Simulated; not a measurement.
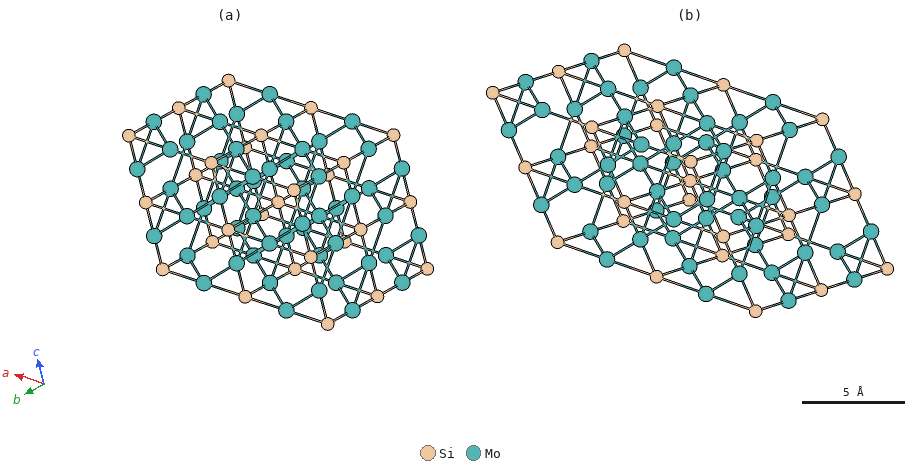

The structure of a crystal of SiMo₃ (a generated structure, set up in R-3m) (coarse preliminary run) before (left) and after (right) a relaxation, at one scale.

A ball-and-stick model of the cell of the calculation, repeated 2 × 2 × 2 with one cell outlined, seen from a free direction.

The calculation used DFT PBE, scalar-relativistic, plane waves, PAW. (plane-wave cutoff 420 eV; k-point mesh 6 × 6 × 6; occupations gaussian; smearing width 0.1 eV; no spin polarisation; cell and atoms relaxed; force threshold 0.04 eV/Å; at most 70 steps)

> What changed between the two?

After 9 accepted moves (11 points after the start) the energy has fallen by 997 meV per atom. All forces vanish by symmetry, so only the cell relaxes. The pressure goes from 55.31 to 0.11 GPa. The SCF was repeated twice at an unchanged geometry on a basis and grid sized afresh for the cell, which shifted the energy by 36.4 meV per atom at most. The atoms keep their places relative to the cell (all moves are under 0.005 Å). Cell: a = b = c 4.336 → 5.189 Å (+19.7 %), α 70.2° → 58.4°, β 70.2° → 58.4°, γ 70.2° → 58.4°. Volume +36.3 %. Among the contacts that change: Mo–Si 2.168 → 2.595 Å, Mo–Mo 2.494 → 2.532 Å. Among the angles between lasting bonds that change: Mo–Si–Mo 70.2° → 58.4°, Mo–Si–Mo 109.8° → 121.6°, Si–Mo–Mo 125.1° → 119.2°. The space group stays R-3m (No. 166). The run took 57 s on 1 thread of Arm Neoverse V1, with other jobs on the host, peak memory 0.39 GiB.
